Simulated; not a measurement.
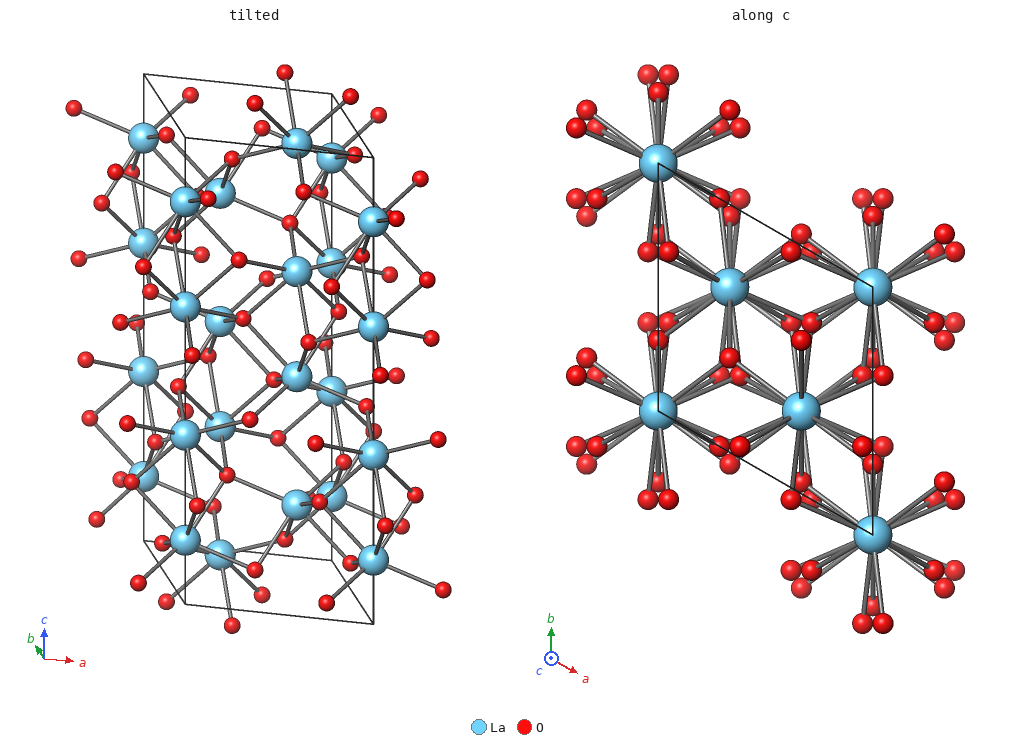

The image is a ball-and-stick drawing of a crystal, viewed slightly off an axis and along the c axis. The wireframe shows the conventional unit cell. Some atoms of the next cells are drawn as well.

La2O3, corundum, space group R-3c (No. 167), a = 6.251 Å, b = 6.251 Å, c = 15.628 Å, α = 90.00°, β = 90.00°, γ = 120.00°. The structure was taken from a structure type filled with these elements by a generator (whether the compound takes this form wasn't checked). Earlier steps of the study may have refined or changed the cell and positions. A calculation with the program used it as input.

This one geometry was computed with an electronic-structure code (DFT, plane waves, PAW) at five levels of theory: HSE06, PBE with spin-orbit coupling, PBE0, PBE and r2SCAN. It was relaxed beforehand with r2SCAN.

### Which level gives the highest pressure at this volume, and what does that say about its equilibrium volume?

Highest: PBE with spin-orbit coupling (1.1 GPa) and PBE (1.1 GPa), which points to the largest equilibrium volume. Lowest, with the smallest volume: HSE06 (-1.0 GPa) and PBE0 (-0.9 GPa). Levels within 0.5 GPa of each other can't be told apart.

### How does the band gap change with the level of theory?

PBE with spin-orbit coupling: a gap of 3.76 eV, indirect; PBE: a gap of 3.78 eV, indirect; r2SCAN: a gap of 4.22 eV, indirect; HSE06: a gap of 5.16 eV, indirect; PBE0: a gap of 5.88 eV, indirect.

### Collect the results in a table.

| level | cutoff (eV) | k-mesh of the run's cell | gap (eV) | pressure (GPa) |
| --- | --- | --- | --- | --- |
| HSE06 | 420 | 4×4×4 | 5.16 | -1.0 |
| PBE with spin-orbit coupling | 420 | 6×6×6 | 3.76 | 1.1 |
| PBE0 | 420 | 4×4×4 | 5.88 | -0.9 |
| PBE | 420 | 6×6×6 | 3.78 | 1.1 |
| r2SCAN | 500 | 6×6×6 | 4.22 | 0.0 |

Gaps are taken on the k-mesh, the band path or extra points of each run.

Time and hardware: 5 timed runs behind this (inputs of 10 atoms) took 11 s to 2.3 min of wall time each (median 31 s), on 2 threads of AMD EPYC 7R13 (Zen 3), plus one NVIDIA H100 GPU for 3 of the runs. Among them: PBE band structure, 11 s on 2 threads; r2SCAN single point, 18 s on 2 threads; HSE06 single point, 2 min on one NVIDIA H100 GPU, with 2 threads; PBE0 single point, 2.3 min on one NVIDIA H100 GPU, with 2 threads. The times give a sense of scale, and aren't a controlled comparison. The hosts were shared with other jobs. The program was a development build.
